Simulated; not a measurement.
CoGe

The calculation's input:

```
crystal:
  lattice:
    - [2.8616935883, 0.0, 0.0]
    - [0.0, 5.7233871766, 0.0]
    - [0.0, 0.0, 2.891910747]
  atoms:
    - { symbol: Co, position: [1.0, 0.0, 0.0], spin: 2.0 }
    - { symbol: Ge, position: [0.5, 0.25, 0.5] }
    - { symbol: Co, position: [1.0, 0.5, 0.0], spin: -2.0 }
    - { symbol: Ge, position: [0.5, 0.75, 0.5] }
basis:
  ecutwfc: 420
kpoints:
  mp_grid: { grid: [14, 7, 14] }
hamiltonian:
  xc: pbesol
scf:
  occupations: { method: gaussian, width: 0.1 }
  lower_state_search: "off"
output:
  forces: true
  stress: true
  eigenvalues: true
  populations: true
  write_density: true
  write_potential: true
  elf: true
  volumetric_format: npy
magnetization:
  spin_polarized: true
```

Run with:

```sh
dft run input.yaml --threads 1 --pin off --max-ram 2560MiB --backend cpu --events-out ev --progress --plain --runs-dir out
```

Below, planes, directions and counts refer to the cell of the magnetic structure (a = 2.86 Å, b = 2.89 Å, c = 5.72 Å, α = 90.00°, β = 90.00°, γ = 90.00°).

Space group P4/mmm; started from the CuAu (L1_0) prototype, which need not be the ambient phase; spin-polarised.

Computed with DFT PBEsol, scalar-relativistic, plane waves, PAW.

In a PAW calculation such maps are meaningful between the atoms, not at the nuclei.

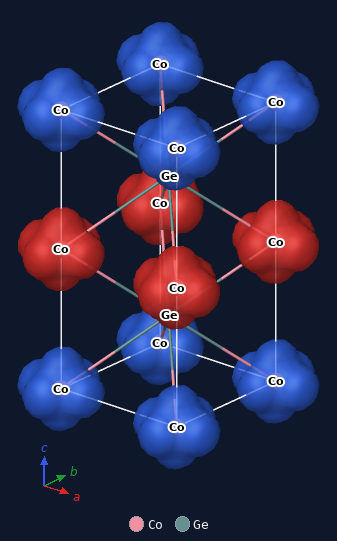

Figure 1. Isosurfaces of the magnetisation density (up minus down) at +0.04 (blue) and −0.04 e/Å³ (red), seen at an oblique angle. Sticks mark near contacts.

Question: Describe the spin distribution.

Answer: The spin density sits on Co: +0.4 μB and −0.4 μB in one cell of 4 atoms: antiferromagnetic in this solution, which needn't be the ground state, with some nearest magnetic neighbours parallel and some opposed. The cell of the calculation (4 atoms) carries 0.0 μB of net spin moment.

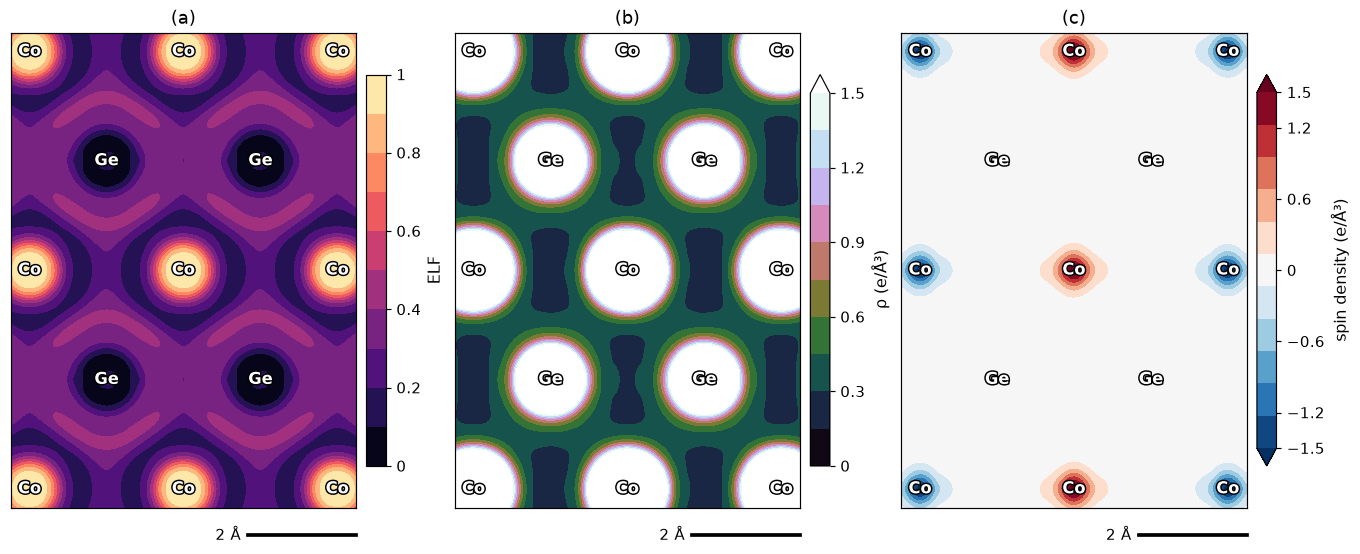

Figure 2. (a) ELF; (b) valence charge density (pseudo); (c) spin density on the (110) plane of the cell of the magnetic structure.

Question: What does the map show?

Answer:
- Atoms in the plane: Co and Ge.
- Co–Ge (2.49 Å): the density is about 0.37 e/Å³ at the midpoint; the ELF is about 0.40 at the midpoint.
- Between the atoms the lowest density in this plane is 0.21 e/Å³.
- The features right at Co lie inside the PAW spheres, where the map follows smoothed inner orbitals and isn't to be read closely.

Question: Does the calculation give a band gap?

Answer: It has no gap at the Fermi level at this level of theory.

Cost: a run of the PBEsol single point behind this (4 atoms in its input) took 79 s (wall time) on one thread of Intel Xeon at 2.7 GHz, with a peak memory of 0.79 GiB. The host was shared, and the program was a development build.
